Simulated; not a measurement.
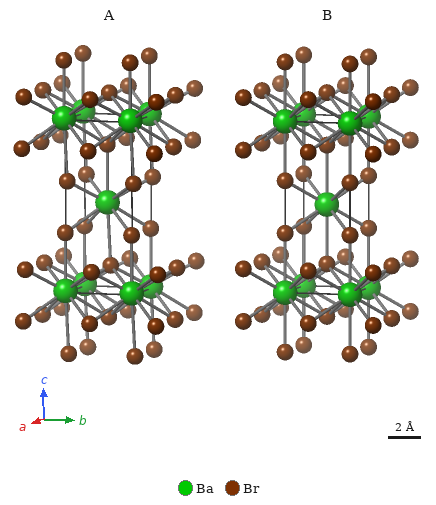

Two geometries of solid BaBr$_{2}$ (built on the MoSi2 type): one is the relaxed structure, the other was perturbed away from it. A ball-and-stick model of the conventional cell (2 times the calculation's cell), seen slightly off an axis. Lengths and directions refer to the drawn axes.

All numbers below come from DFT PBE, scalar-relativistic, plane waves, PAW. Set-up: plane-wave cutoff 420 eV; k-point mesh 12 × 12 × 12; occupations gaussian; smearing width 0.05 eV; no spin polarisation.

Q: Which one is perturbed?

A: Structure A is the perturbed one. The cell is strained by +2.6 % roughly along [1 −3 1], +0.4 % along [1 −1 −1], −0.7 % roughly along [2 1 0] (volume +2.3 %) and atoms are displaced by up to 0.16 Å (root mean square over those that move 0.13 Å) relative to the cell: Ba 0.15 Å along [2 −1 1]. No relaxation follows. Some distances before and after: Ba–Br 3.783 → 3.687 to 4.035 Å, Ba–Br 3.455 → 3.239 to 3.636 Å. The space group (tolerance 0.01 Å) goes from I4/mmm (No. 139) to P1 (No. 1). It costs 19.5 meV per atom. Pressure: 0.0 GPa before, 0.1 GPa after. The principal stresses (compression positive) are 0.8 GPa along [0 1 2], 0.3 GPa along a, −0.6 GPa roughly along b. The largest force is 0.44 eV/Å, on a Br atom. The forces mostly point back along the displacements (cosine −0.91).

Wall times with 3 atoms in the input: PBE single point, 74 s; PBE cell relaxation, 92 s. They ran on 2 threads of Arm Neoverse V2. Launch command: `dft run input.yaml --threads 2 --pin off --max-ram 2662MiB --backend cpu --events-out ev --progress --plain --runs-dir out`. The times give a sense of scale, and aren't a controlled comparison. The hosts were shared with other jobs. The program was a development build.
